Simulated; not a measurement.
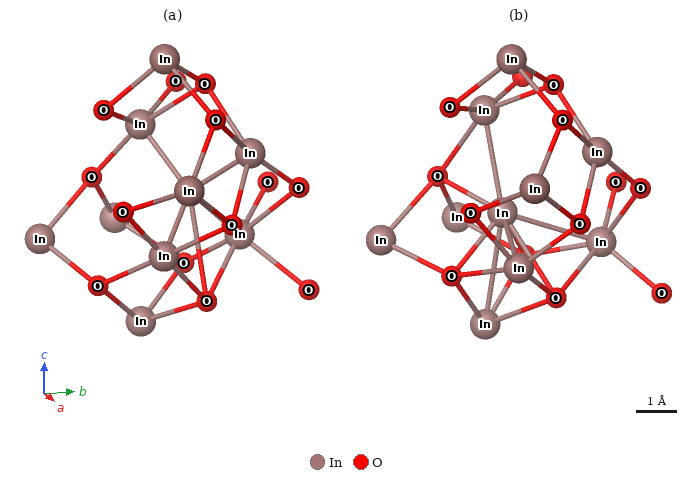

The structure of a defect cell of composition In₃₃O₄₇ (cell charge +1) before (left) and after (right) a relaxation, at one scale.

A ball-and-stick model of the atoms within 4.2 Å of the atom that moves most (axes of the cell of the calculation (origin shifted)), seen slightly off an axis.

Level of theory: DFT, PBEsol, PAW, plane waves. Set-up: plane-wave cutoff 420 eV; k-point mesh 1 × 1 × 1; mesh shifted by (0.25, 0.25, 0.25); no spin polarisation; atoms relaxed in a fixed cell; force threshold 0.03 eV/Å; at most 80 steps.

**Summarise the run.**

After 11 geometry steps the energy has fallen by 9.990 eV per cell of the calculation. Largest force component: 7.8 eV/Å at the start, 0.017 eV/Å at the end. The atom that moves furthest is an In atom (1.22 Å along [−1 −1 −1]). By element the largest moves are In 1.22 Å, O 0.32 Å. The cell stays as it was. Near-neighbour distances that change, for instance: In–In 2.219 → 3.492 Å, In–O 3.333 → 2.221 Å, In–O 3.322 → 2.251 Å, In–O 3.000 → 2.121 Å. Bond angles that change, for instance: O–In–O 166.8° → 141.4°, O–In–O 109.4° → 130.2°, In–In–O 80.6° → 60.9°.

Limits of the set-up: the cell is charged, on a uniform background, and energies carry no finite-size correction.

Run time: the PBEsol relaxation behind this (80 atoms in its input) needed 16 s (wall time) on one NVIDIA GB300 GPU, with 8 threads of Arm Neoverse V2. Command: `dft run in.yaml --threads 8 --pin off --max-ram 118750MiB --runs-dir r --events-out ev --progress --plain --backend cuda --devices 0,`. The host was shared with other jobs. The program was a development build.
